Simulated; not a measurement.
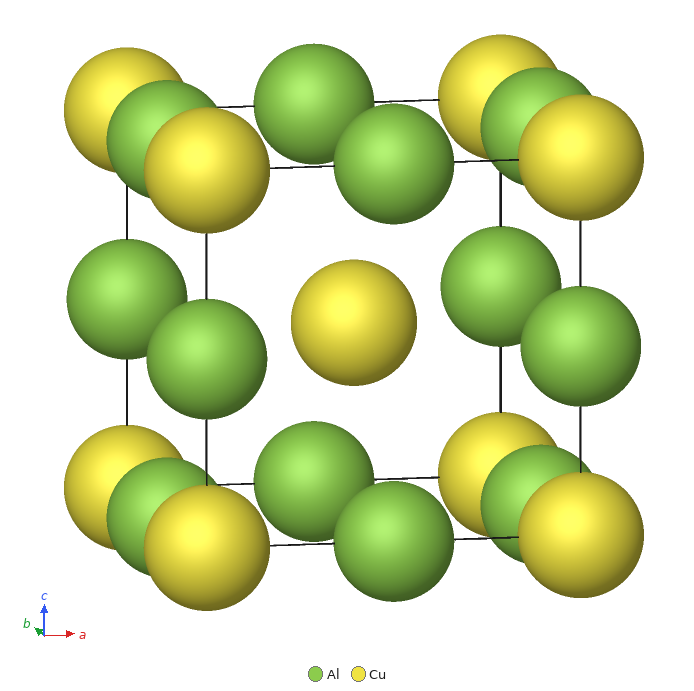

Structure drawing (spheres-only), viewed slightly off an axis. The conventional unit cell is outlined; an atom on or near a face, edge or corner is repeated at each equivalent position. Cell: a = 4.52 Å, b = 4.52 Å, c = 4.52 Å, α = 90.00°, β = 90.00°, γ = 90.00°.

The initial geometry was a structure type filled with these elements by a generator (whether the compound takes this form wasn't checked). Earlier steps of the study may have refined or changed the cell and positions. It was run through an electronic-structure code as a DFT input.

**Characterise what is shown.**

Its composition is Al3Cu2. It is primitive cubic, space group Pm-3m (No. 221). The cell holds 5 atoms (3 Al, 2 Cu), Z = 1. Al sits among two Cu in a linear arrangement at about 2.3 Å. Cu takes two kinds of site: 1b with no bonds drawn; 1a with six Al in an octahedral arrangement at about 2.3 Å.

Results below were computed with an electronic-structure code, DFT PBE, scalar-relativistic, plane waves, PAW; the settings were 420 eV cutoff, k-grid 8×8×8, Gaussian smearing of 0.1 eV, no spin polarisation.

**Does it come out as a metal, or with a gap?**

No gap: in this calculation bands cross the Fermi level.

**Give the Bader charge of each element.**

Al +1.33 e; Cu -3.53 to -0.45 e.

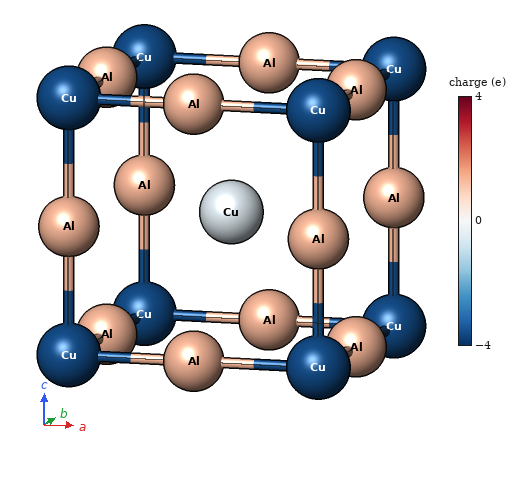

The atoms coloured by those charges. The run's cell of 5 atoms is drawn.

**Has the structure come to rest?**

Yes. All forces vanish to within 0.01 eV/Å. The pressure is 0.0 GPa, close to zero.

The PBE single point behind this (5 atoms in its input) needed 2.4 min of wall time on one thread of Arm Neoverse N1. The command was `dft run input.yaml --threads 1 --pin off --max-ram 2048MiB --backend cpu --events-out ev --progress --plain --runs-dir out`. The host was shared with other jobs. The program was a development build.
